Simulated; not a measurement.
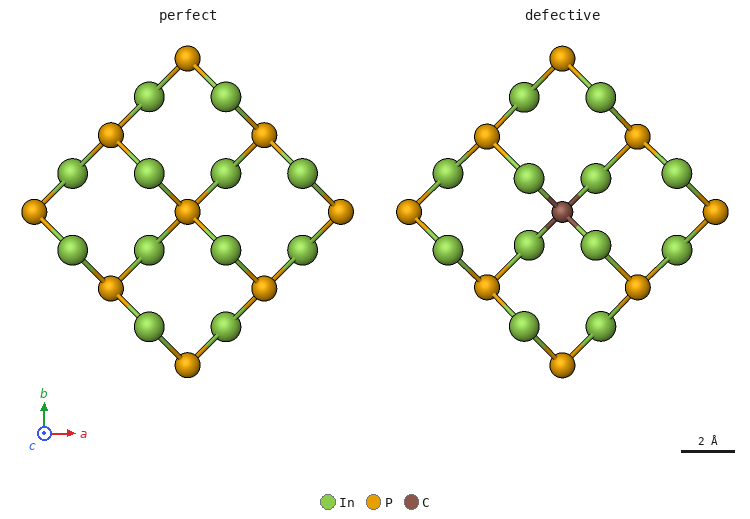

Left: perfect InP. Right: the same region with one point defect, after relaxing the atoms in a supercell of 64 sites. Style: ball-and-stick. Shown: the atoms within 6.0 Å of one point, in a slice 4.2 Å thick across the line of sight, along the c axis.

Theory: DFT, PBEsol, PAW, plane waves. Settings: plane-wave cutoff 420 eV; k-point mesh 1 × 1 × 1; mesh shifted by (0.25, 0.25, 0.25); no spin polarisation. Fermi-Dirac smearing of 0.01 eV. A uniform background neutralises the charged cell. The axes drawn are those of the host's conventional cell.

Question: Which defect is it?

Answer: A phosphorus atom is replaced by carbon.

The charge state of the cell is +1.

Question: How does the lattice respond?

Answer: In the host the P atom has 4 In at 2.55 Å; the C atom ends with 4 In at 2.21 to 2.22 Å. Of the host's atoms, an indium atom moves furthest from its site, by 0.33 Å.

Limits of the set-up: the cell is charged, on a uniform background, and energies carry no finite-size correction.

The PBEsol relaxation behind this (64 atoms in its input) took 12 s of wall time on one NVIDIA GB300 GPU, with 8 threads of Arm Neoverse V2. The machine was shared with other jobs. The program was a development build.
